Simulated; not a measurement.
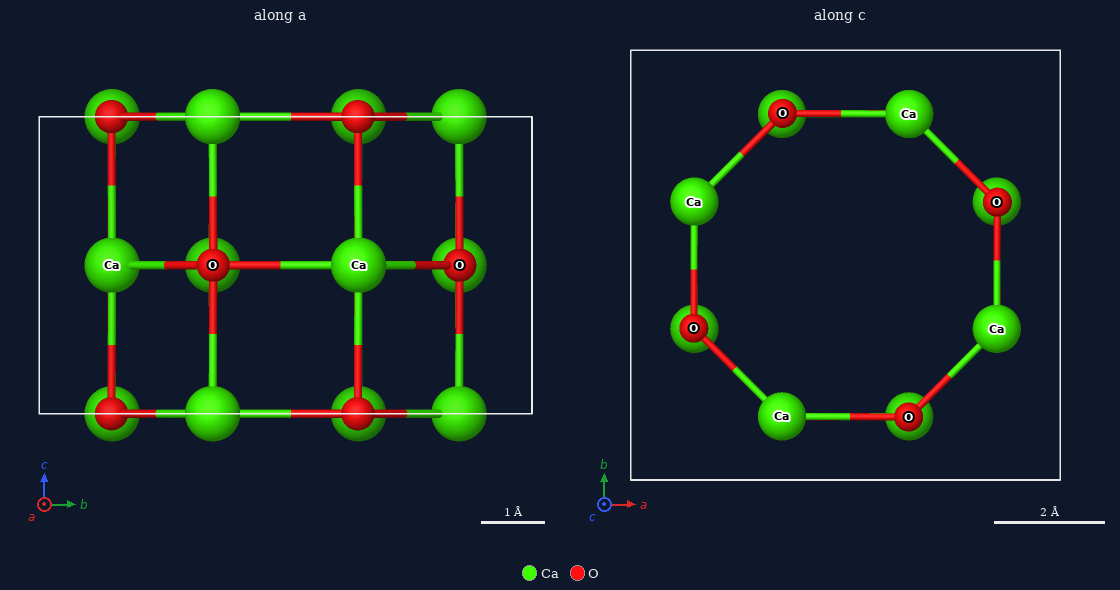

Ball-and-stick drawing of the structure, looking along the a axis and along the c axis. The frame is the conventional unit cell; atoms at its boundary are shown with their periodic copies.

CaO, space group I4/mcm (No. 140), a = 7.85 Å, b = 7.85 Å, c = 4.73 Å, α = 90.00°, β = 90.00°, γ = 90.00°.

Computational set-up: DFT PBE, scalar-relativistic, plane waves, PAW, wavefunction cutoff 420 eV, k-points about 0.19 Å⁻¹ apart, Gaussian smearing of 0.02 eV, no spin polarisation.

**Metal or not?**

A semiconductor at this level, with a gap of 2.38 eV on the k-mesh (the true edges may lie between mesh points, so the gap can be somewhat smaller).

Origin of the cell: a structure type filled with these elements by a generator (whether the compound takes this form wasn't checked). It was relaxed at fixed volume with DFT PBE, scalar-relativistic, plane waves, PAW.

Time and hardware: the PBE fixed-volume relaxation behind this (8 atoms in its input) took 71 s of wall time on one thread of Intel Xeon Platinum 8259CL (Skylake/Cascade Lake), with a peak memory of 0.61 GiB. The host was shared with other jobs. The program was a development build.
